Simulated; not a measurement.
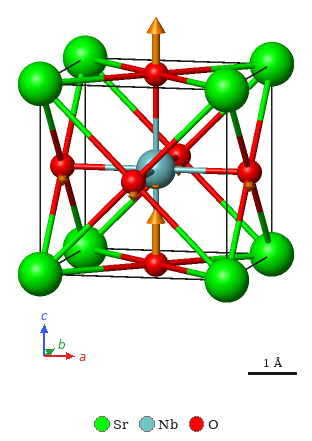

One vibrational mode of solid SrNbO3 (a generated structure) at the zone centre. Displacements are drawn as orange arrows; their common scale and sign are arbitrary. The picture is a ball-and-stick view of the cell of the calculation, seen slightly off an axis.

Method: DFT PBE, scalar-relativistic, plane waves, PAW. (plane-wave cutoff 420 eV; k-point mesh 10 × 10 × 10; occupations fermi dirac; smearing width 0.15 eV; no spin polarisation)

The frequencies depend somewhat on the k-mesh and the smearing.

> Give the symmetry, activity and frequency of this mode.

This is the T₁u mode (triply degenerate; one member of the set is drawn) at 576 cm⁻¹, the highest optical level, infrared-active by symmetry. The Sr atoms hardly move; it stretches short Nb–O bonds (2.03 Å); the kinetic energy is shared as O 95 %, Nb 5 %. In this calculation the crystal has no gap, so free carriers would screen its infrared response.

Limits of the set-up: an odd number of electrons was run without spin polarisation, which fails if the electron would localise.

The PBE phonon run behind this took 15 min of wall time on one thread of Intel Xeon at 2.7 GHz, with a peak memory of 1.2 GiB. Launch command: `dft run input.yaml --threads 1 --pin off --max-ram 2560MiB --backend cpu --events-out ev --progress --plain --runs-dir out`. The host was shared, and the program was a development build.
